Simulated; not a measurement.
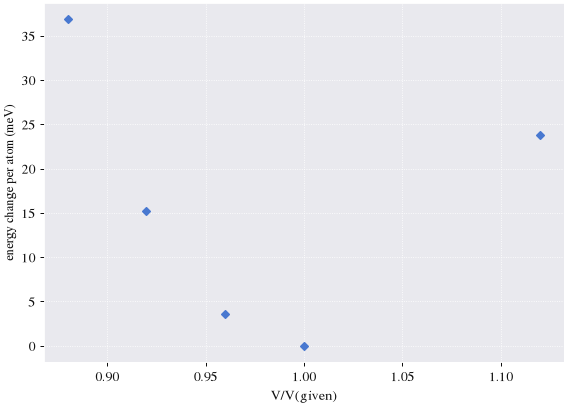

The figure shows the energy change per atom against V/V(given) for Mg, space group Pm-3m (No. 221).

Cell as given: a = 2.994 Å, b = 2.994 Å, c = 2.994 Å, α = 90.00°, β = 90.00°, γ = 90.00°; 1 atom.

Calculation: plane-wave DFT, scalar-relativistic PAW made under PBE with cores redone for the functional, no dispersion; the given relaxed cell is scaled uniformly, energy at zero smearing counts from the unscaled cell, pressure at the given Fermi-Dirac smearing is positive in compression. Level: r2SCAN, no spin polarisation.

wave cutoff 500 eV; smearing width 0.1 eV; k mesh 12×12×12.

V(given) is 26.83 Å³/atom.

The points at V/V(given) 1.04 and 1.08 are left out of the plot. What values does the calculation give there?

```csv
V/V(given),energy change per atom (meV)
1.04,2.99
1.08,11.27
```

Time and hardware: 7 timed runs behind this (r2SCAN equation of state) took 3 to 5.3 s of wall time each (median 3.5 s), on one thread of Intel Xeon Platinum 8259CL (Skylake/Cascade Lake). The hosts were shared with other jobs. The program was a development build.
